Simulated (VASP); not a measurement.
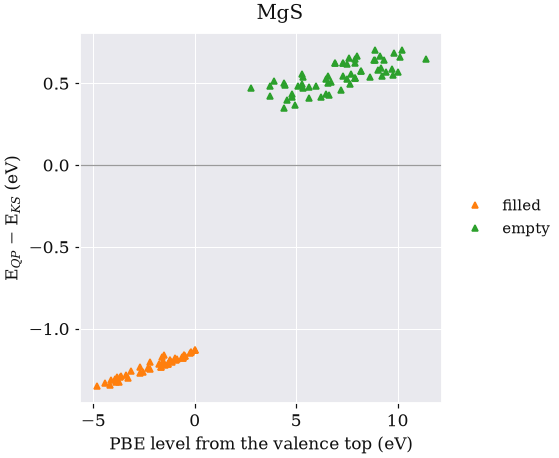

Quasiparticle corrections against the Kohn-Sham levels, at the k points for which they were computed.

System: MgS, space group Fm-3m (No. 225), 2 atoms in the cell, rocksalt type; a = 3.68 Å, b = 3.68 Å, c = 3.68 Å, α = 60.00°, β = 60.00°, γ = 60.00°.

Level of theory: G0W0 on PBE, plane waves, PAW, 6×6×6 k mesh, 500 eV cutoff, Gaussian smearing of 0.01 eV; code VASP.

**What are the Kohn-Sham and quasiparticle gaps on the mesh?**

The gap on the mesh goes from 2.78 eV in PBE to 4.38 eV, an opening of 1.60 eV.

**How is the correction shared between the two band edges?**

The valence top moves by −1.13 eV and the conduction bottom by +0.47 eV.

These values hold for 260 empty bands and a screening cutoff of 220 eV on this mesh, not for the basis limit.

The VASP run behind this (2 atoms in its input) took 24 min (wall time) on one MPI rank of Intel Xeon Platinum 8488C. The command was `mpirun -np 1 vasp_std`. The host was shared with other jobs, which can slow a run.
